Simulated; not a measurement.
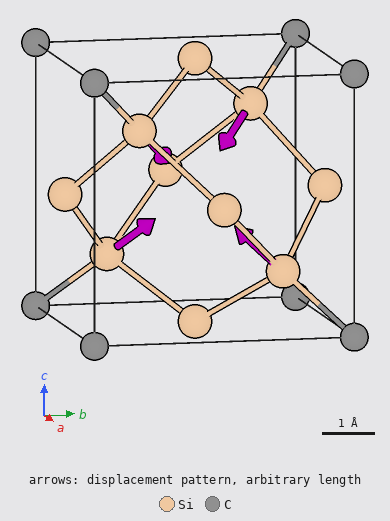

Phonons of a crystal of Si$_{7}$C (a generated structure), at the zone centre. The optical levels lie at 153 (×3), 160 (×3), 420, 433 (×2), 440 (×3), 480 (×3), 483 (×3), 590 (×3) cm⁻¹. One mode is drawn. Displacements are drawn as purple arrows; their common scale and sign are arbitrary. The picture is a ball-and-stick view of the cell of the calculation, seen slightly off an axis.

Method: DFT PBEsol, scalar-relativistic, plane waves, PAW. Settings: plane-wave cutoff 420 eV; k-point mesh 8 × 8 × 8; occupations fermi dirac; smearing width 0.15 eV; no spin polarisation.

The frequencies depend somewhat on the k-mesh and the smearing.

### Which of these frequencies is the drawn mode's?

The level at 420 cm⁻¹. This is the A₁ mode, optical level 3 of 8, counted from below, Raman-active by symmetry. The Si (3c) and C atoms stay at rest; atoms of one kind move against one another, with no net shift of their sublattice; it stretches short C–Si bonds (2.00 Å).

The PBEsol phonon run behind this needed 1.7 min (wall time) on 4 threads of Intel Xeon Platinum 8259CL (Skylake/Cascade Lake), with a peak memory of 3.2 GiB. The host was shared, so the time is rough. The program was a development build.
